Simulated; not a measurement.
Consider RbTbSe$_{2}$.

```xyz
12
Lattice="4.0798 0.0000 0.0000 -2.0399 3.5332 0.0000 0.0000 0.0000 22.9728" Properties=species:S:1:pos:R:3 pbc="T T T"
Rb    0.0000    0.0000    0.0000
Rb    2.0399    1.1777    7.6575
Rb    0.0000    2.3555   15.3153
Tb    0.0000    2.3555    3.8289
Tb    0.0000    0.0000   11.4864
Tb    2.0399    1.1777   19.1439
Se    0.0000    0.0000    5.4069
Se    2.0399    1.1777   13.0646
Se    0.0000    2.3555   20.7222
Se    2.0399    1.1777    2.2506
Se    0.0000    2.3555    9.9082
Se    0.0000    0.0000   17.5659
```

Space group R-3m; a generated structure, not necessarily the stable one; changed on purpose from its base cell (volume × 0.88, shape and atoms relaxed); computed pressure about 6 GPa in this cell; computed without spin polarisation; no Hubbard U on the f states and no spin–orbit coupling.

Theory: DFT PBE, scalar-relativistic, plane waves, PAW; 4f electrons in the core of a trivalent norm-conserving potential.

Q: What can the converged valence pseudo-density and electron localisation function tell about the bonding?

A: Tb–Se (2.84 Å): ρ at the midpoint is about 0.29 e/Å³; the ELF is about 0.35 at the midpoint.
Rb–Se (3.26 Å): ρ at the midpoint is about 0.11 e/Å³; the ELF is about 0.10 at the midpoint; an ionic contact with no shared pair.

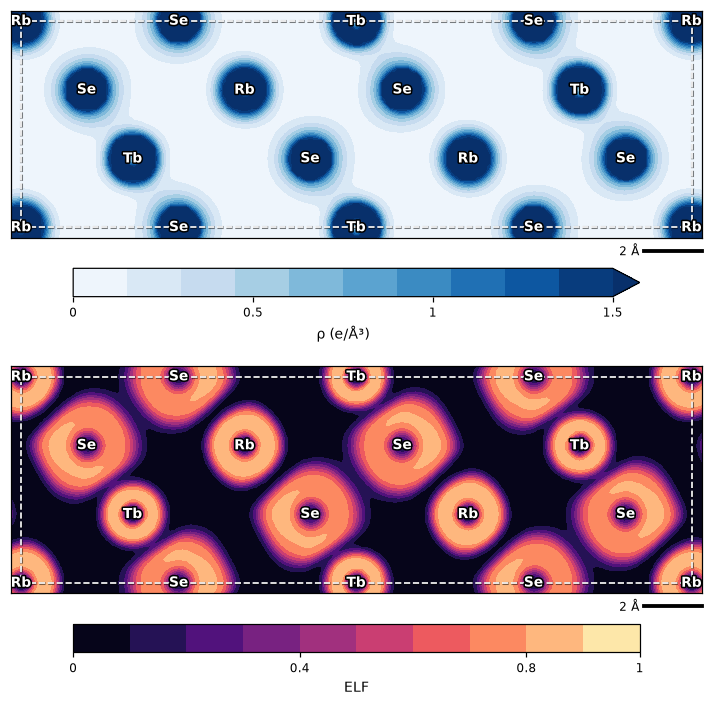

Computed valence pseudo-density and electron localisation function on the (110) plane of the conventional cell, in this order. 

Run time: a run of the PBE fixed-volume relaxation behind this (4 atoms in its input) needed 61 s on one thread of Arm Neoverse V1, with a peak memory of 0.53 GiB. Command: `dft run input.yaml --threads 1 --pin off --max-ram 2816MiB --backend cpu --events-out ev --progress --plain --runs-dir out`. The host was shared, and the program was a development build.
